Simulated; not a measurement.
Structure of Er:

```xyz
2
Lattice="3.9439 0.0000 0.0000 0.0000 3.9439 0.0000 0.0000 0.0000 3.9439" Properties=species:S:1:pos:R:3 pbc="T T T"
Er    0.0000    0.0000    0.0000
Er    1.9720    1.9720    1.9720
```

Basis of the simulation: the input geometry of an electronic-structure calculation (not necessarily at equilibrium); the starting structure was generated, so it need not be a known form of this composition.

Question: Predict radii and indices of the first 6 visible rings (3 % of the strongest or more) for λ = 0.5594 Å and a flat detector at 170 mm.

Answer:
```
ring   radius  2θ (°)  d (Å)  hkl
   1  34.6 mm   11.51   2.79  110
   2  49.7 mm   16.31  1.972  200
   3  61.9 mm   20.01  1.610  211
   4  72.7 mm   23.14  1.394  220
   5  82.6 mm   25.92  1.247  310
   6  92.1 mm   28.44  1.139  222
```

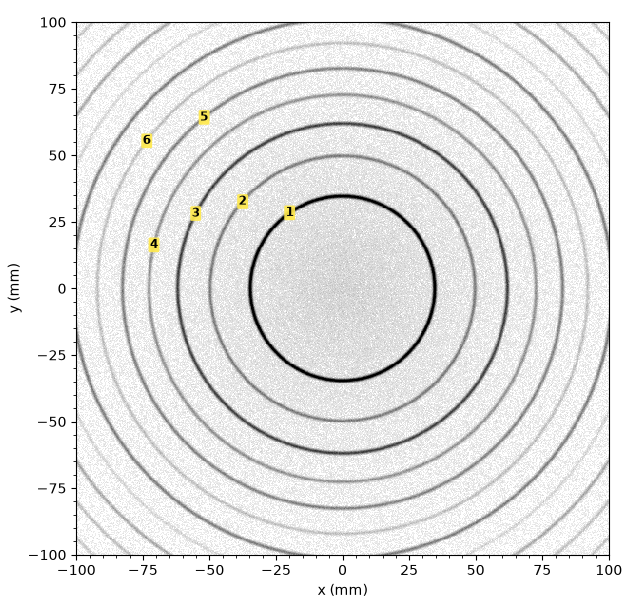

Simulated X-ray powder rings on a flat area detector normal to the beam: λ = 0.5594 Å, sample-to-detector distance 170 mm, axes in mm from the beam centre, for a fine-grained powder without texture. Kinematic intensities with B = 0.3 Å² for all atoms, without absorption; brightness goes as intensity to the power 0.5, clipped at the top, with counting noise. Reflections closer than the ring width show as one ring. The numbers mark the rings of the table.

The PBE single point behind this took 48 s on 2 threads (processor not recorded). The program was a development build.
